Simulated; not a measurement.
System: ThOs₂, space group Fd-3m (No. 227) (cell built by us, not taken from a database).

Starting cell:
```
CELL_PARAMETERS angstrom
0.00000 3.81853 3.81853
3.81853 0.00000 3.81853
3.81853 3.81853 0.00000
ATOMIC_POSITIONS crystal
Th 0.75000 0.75000 0.75000
Th 0.50000 0.50000 0.50000
Os 0.12500 0.12500 0.12500
Os 0.62500 0.12500 0.12500
Os 0.12500 0.62500 0.12500
Os 0.12500 0.12500 0.62500
```

How it was computed, with an electronic-structure code: plane-wave density functional theory, PAW datasets, Gaussian smearing 0.05 eV: harmonic lattice thermodynamics at fixed volume from displacements in the supercell given; kB is Boltzmann's constant. Level: PBEsol, no spin polarisation.

```tsv
setting	value
PAW set	soft_2
wave cutoff	420 eV
symmetry use	detected
k mesh of unit cell	8×8×8
supercell	(2, 2, 2)
```

Describe the result: the phonon free energy and phonon entropy against temperature. The temperature takes the values 100, 200, 300, 400, 500, 600, 700, 800, 900, 1000 K.

The phonon free energy falls from 12 meV/atom at temperature 100 K to −505 meV/atom at 1000 K. The phonon entropy rises from 2.255 kB/atom at temperature 100 K to 8.865 kB/atom at 1000 K. The zero point phonon energy is 19.7 meV/atom.

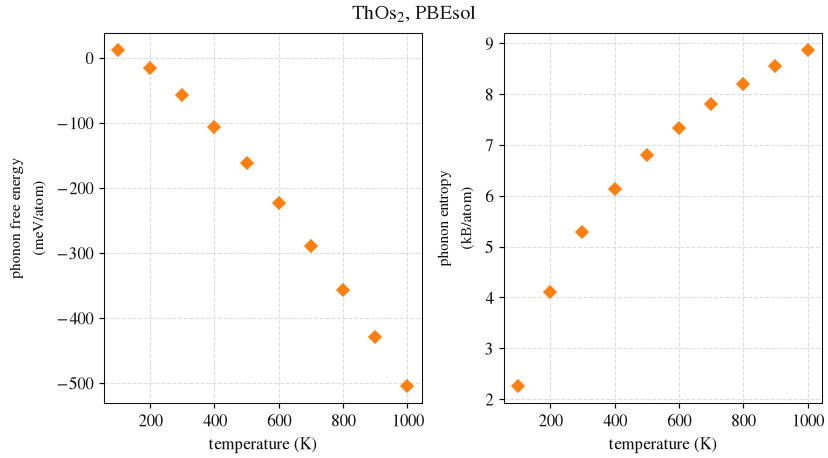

Limits of the calculation: a metal or a gap under 0.1 eV, low and unstable modes depend on mesh and smearing.

A run of the PBEsol phonon calculation behind this took 26 min on 4 threads of Arm Neoverse V2, with a peak memory of 6.4 GiB. Command: `dft run input.yaml --threads 4 --pin off --max-ram 8192MiB --backend cpu --events-out ev --progress --plain --runs-dir out`. The host was shared with other jobs. The program was a development build.
